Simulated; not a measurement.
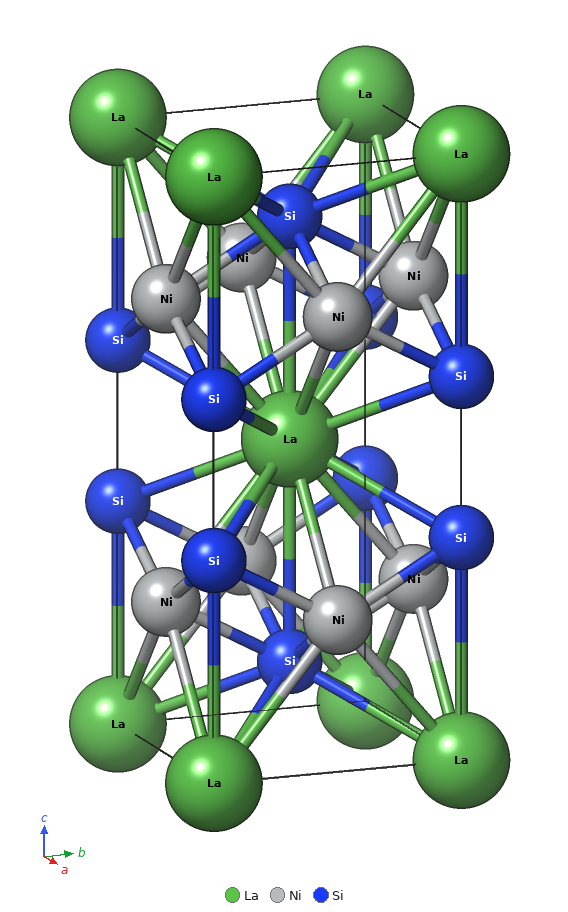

An orthographic ball-and-stick view of the structure, slightly off an axis. The outline marks the conventional unit cell.

LaSi2Ni2, ThCr₂Si₂ type, space group I4/mmm (No. 139), a = 4.119 Å, b = 4.119 Å, c = 9.690 Å, α = 90.00°, β = 90.00°, γ = 90.00°. Provenance: a structure type known for this compound. Earlier steps of the study may have refined or changed the cell and positions. A calculation with the program used it as input.

This one geometry was computed with an electronic-structure code (DFT, plane waves, PAW) at four levels of theory: PBEsol, PBE with spin-orbit coupling, LDA and r2SCAN.

> Which level gives the highest pressure at this volume, and what does that say about its equilibrium volume?

Highest: PBE with spin-orbit coupling (0.0 GPa), which points to the largest equilibrium volume. Lowest, with the smallest volume: LDA (-7.8 GPa). Levels within 0.5 GPa of each other can't be told apart.

> How does the band gap change with the level of theory?

All levels give a metal.

> Collect the results in a table.

| level | cutoff (eV) | k-mesh of the run's cell | gap (eV) | pressure (GPa) | absolute moment (μB/atom) |
| --- | --- | --- | --- | --- | --- |
| PBEsol | 420 | 10×10×10 | metal | -4.6 | 0.00 |
| PBE with spin-orbit coupling | 420 | 10×10×10 | metal | 0.0 | 0.00 |
| LDA | 420 | 10×10×10 | metal | -7.8 | 0.00 |
| r2SCAN | 500 | 10×10×10 | metal | -1.7 | 0.00 |

Gaps are taken on the k-mesh or band path of each run.

Wall time of the runs with 5 atoms in the input: LDA single point, 14 s; PBEsol single point, 16 s; r2SCAN single point, 65 s; PBE single point with spin-orbit coupling, 2.4 min. They ran on 4 threads of Arm Neoverse V1. Launch command: `dft run input.yaml --threads 4 --pin off --max-ram 8192MiB --backend cpu --events-out ev --progress --plain --runs-dir out`. Each time covers all that its run computed. The hosts were shared, so the times are rough. The program was a development build.
